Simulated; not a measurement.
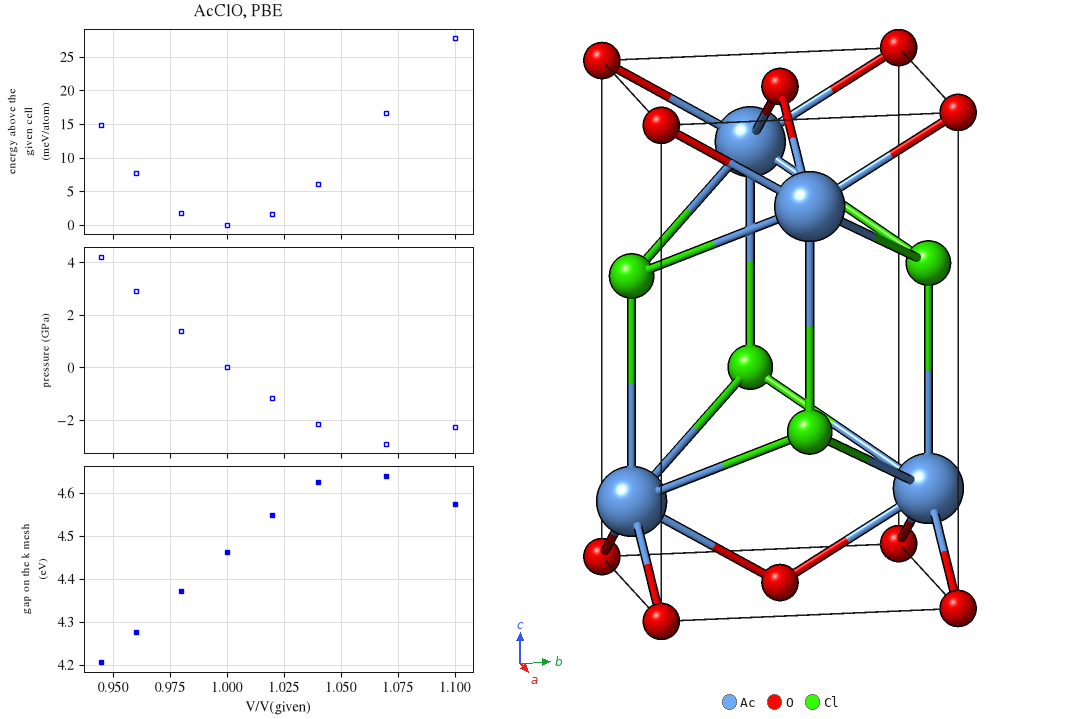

Computed with an electronic-structure code: plane-wave density functional theory, PAW datasets, Gaussian smearing 0.05 eV: equation of state, the given cell scaled in volume with shape and atoms relaxed at each volume (as far as symmetry leaves them free). Level: PBE, no spin polarisation.

```json
{"setting": "PAW set", "value": "soft_2"}
{"setting": "wave cutoff", "value": "600 eV"}
{"setting": "k mesh", "value": "6×6×4"}
```

Structure:
```
CELL_PARAMETERS angstrom
4.27322 0.00000 0.00000
0.00000 4.27322 0.00000
0.00000 0.00000 7.17650
ATOMIC_POSITIONS crystal
Ac 0.50000 0.00000 0.17670
Ac 0.00000 0.50000 0.82330
O 0.00000 0.00000 0.00000
O 0.50000 0.50000 0.00000
Cl 0.50000 0.00000 0.63104
Cl 0.00000 0.50000 0.36896
```

Figure. Energy above the given cell, pressure and gap on the k mesh against V/V(given) for AcClO, space group P4/nmm (No. 129) (cell built by us, not taken from a database). The conventional cell is drawn beside the plot.

V(given) is 21.84 Å³/atom.

The energy above the given cell is 14.92 meV/atom at V/V(given) 0.945 and 27.78 meV/atom at 1.100; the lowest computed point is at V/V(given) 1.000 (0.00 meV/atom). The pressure goes from 4.212 GPa at V/V(given) 0.945 to −2.269 GPa at 1.100, not monotonically, with a low of −2.902 GPa at 1.070, and changes sign near 1.000. The gap on the k mesh stays open and runs from 4.205 eV at V/V(given) 0.945 to 4.574 eV at 1.100, with its largest value, 4.640 eV, at 1.070.

Note: no fit given, since scatter or the place of the minimum failed its tests.

Wall times with 6 atoms in the input, where recorded: PBE single point, 28 s; PBE fixed-volume relaxation (7 runs), 19 to 38 s each. They ran on 4 threads of Intel Xeon Platinum 8375C (Ice Lake). Launch command: `dft run input.yaml --threads 4 --pin off --max-ram 8192MiB --backend cpu --events-out ev --progress --plain --runs-dir out`. This isn't a like-for-like benchmark. The hosts were shared with other jobs. The program was a development build.
